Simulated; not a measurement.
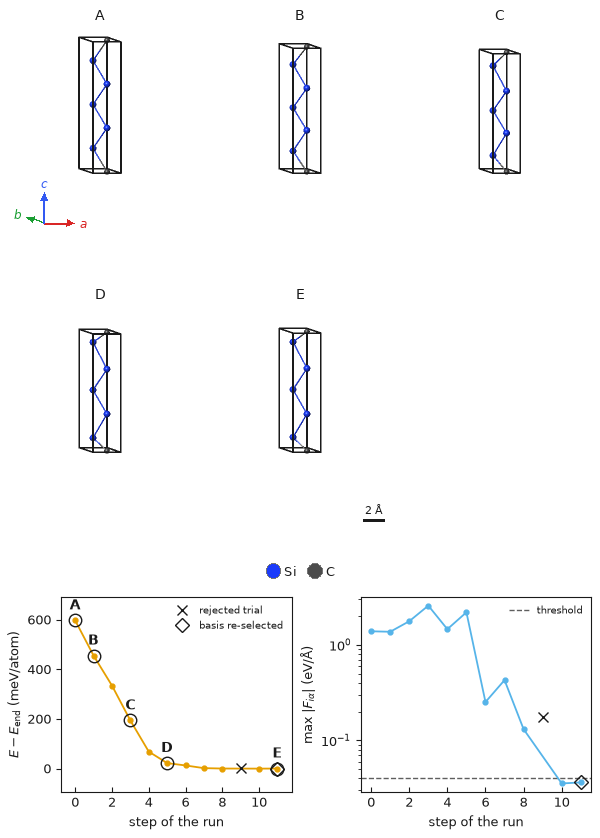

Frames of a relaxation of a crystal of Si5C (a generated structure, set up in P-6m2) (coarse preliminary run), marked on the history of the run. Style: ball-and-stick. Shown: the cell of the calculation, from a free direction.

The calculation used DFT PBE, scalar-relativistic, plane waves, PAW.

Input file:
```yaml
crystal:
  lattice:
    - [2.77651066, 0.0, 0.0]
    - [-1.38825533, 2.40452877, 0.0]
    - [0.0, 0.0, 13.30012258]
  atoms:
    - { symbol: Si, position: [0.33333333, 0.66666667, 0.83333333] }
    - { symbol: Si, position: [0.33333333, 0.66666667, 0.16666667] }
    - { symbol: Si, position: [0.33333333, 0.66666667, 0.5] }
    - { symbol: Si, position: [0.66666667, 0.33333333, 0.33333333] }
    - { symbol: Si, position: [0.66666667, 0.33333333, 0.66666667] }
    - { symbol: C, position: [0.66666667, 0.33333333, 0.0] }
basis:
  ecutwfc: 420
kpoints:
  mp_grid: { grid: [6, 6, 2] }
hamiltonian:
  xc: pbe
scf:
  occupations: { method: gaussian, width: 0.1 }
  lower_state_search: "off"
output:
  forces: true
  stress: true
  eigenvalues: true
relax:
  adjacent_minimum: "off"
  f_tol: 0.04
  max_steps: 70
  cell: { stress_tol: 0.4 }
```

Run as
```bash
dft run input.yaml --threads 1 --pin off --max-ram 2560MiB --backend cpu --events-out ev --progress --plain --runs-dir out
```

> What happens along the run?

The energy falls by 597 meV per atom in 9 accepted moves (11 points after the start). The largest force component goes from 1.4 to 0.036 eV/Å. The pressure goes from −8.67 to −0.05 GPa. The line search rejected the trial step at point 9 of the run, counted from 0. The SCF was repeated once at an unchanged geometry on a basis and grid sized afresh for the cell, which shifted the energy by 0.3 meV per atom at most. The largest moves relative to the cell, 0.80 Å, are those of Si1 and Si2. Si1 goes along +c. C stays in place. The volume changes by −9.7 %, with a = b 2.777 → 2.771 Å (−0.2 %), c 13.300 → 12.060 Å (−9.3 %). Near-neighbour distances that change, for instance: Si1–Si2 4.433 → 2.421 Å, Si1–C6 2.736 → 2.006 Å, Si1–Si5 2.736 → 2.979 Å, Si3–Si4 2.736 → 2.807 Å. The space group stays P-6m2 (No. 187). Energy changes below include the shifts from bases selected anew. From step 0 to 1: Si atoms move most (0.16 Å), volume −6.6 %, energy −142 meV per atom. From step 1 to 3: Si atoms move most (0.35 Å), volume −8.3 %, energy −261 meV per atom. From step 3 to 5: Si atoms move most (0.34 Å), volume +4.4 %, energy −172 meV per atom. From step 5 to 11: Si atoms move most (0.05 Å), volume +1.1 %, energy −22.0 meV per atom.

```json
{"step": "0", "E − E(0), meV/atom": "0.00", "largest force component, eV/Å": "1.3868", "pressure, GPa": "-8.67", "volume, Å³/atom": "14.799", "note": ""}
{"step": "1", "E − E(0), meV/atom": "-141.73", "largest force component, eV/Å": "1.3712", "pressure, GPa": "-5.61", "volume, Å³/atom": "13.819", "note": ""}
{"step": "2", "E − E(0), meV/atom": "-262.40", "largest force component, eV/Å": "1.7665", "pressure, GPa": "-1.97", "volume, Å³/atom": "13.028", "note": ""}
{"step": "3", "E − E(0), meV/atom": "-403.02", "largest force component, eV/Å": "2.5728", "pressure, GPa": "1.14", "volume, Å³/atom": "12.668", "note": ""}
{"step": "4", "E − E(0), meV/atom": "-528.54", "largest force component, eV/Å": "1.4592", "pressure, GPa": "4.21", "volume, Å³/atom": "12.602", "note": ""}
{"step": "5", "E − E(0), meV/atom": "-574.78", "largest force component, eV/Å": "2.1916", "pressure, GPa": "4.12", "volume, Å³/atom": "13.226", "note": ""}
{"step": "6", "E − E(0), meV/atom": "-584.36", "largest force component, eV/Å": "0.2522", "pressure, GPa": "0.75", "volume, Å³/atom": "13.346", "note": ""}
{"step": "7", "E − E(0), meV/atom": "-595.13", "largest force component, eV/Å": "0.4279", "pressure, GPa": "-1.82", "volume, Å³/atom": "13.559", "note": ""}
{"step": "8", "E − E(0), meV/atom": "-596.74", "largest force component, eV/Å": "0.1311", "pressure, GPa": "-0.40", "volume, Å³/atom": "13.427", "note": ""}
{"step": "9", "E − E(0), meV/atom": "-596.18", "largest force component, eV/Å": "0.1760", "pressure, GPa": "1.18", "volume, Å³/atom": "13.171", "note": "rejected"}
{"step": "10", "E − E(0), meV/atom": "-597.11", "largest force component, eV/Å": "0.0355", "pressure, GPa": "-0.01", "volume, Å³/atom": "13.368", "note": ""}
{"step": "11", "E − E(0), meV/atom": "-596.81", "largest force component, eV/Å": "0.0364", "pressure, GPa": "-0.05", "volume, Å³/atom": "13.368", "note": "same geometry, new basis"}
```

Limits of the set-up: the k-point mesh may be coarse for a cell with partly filled bands.

The PBE cell relaxation behind this (6 atoms in its input) took 67 s (wall time) on one thread of Intel Xeon at 2.5 GHz (Skylake/Cascade Lake), with a peak memory of 0.35 GiB. The host was shared, so the time is rough. The program was a development build.
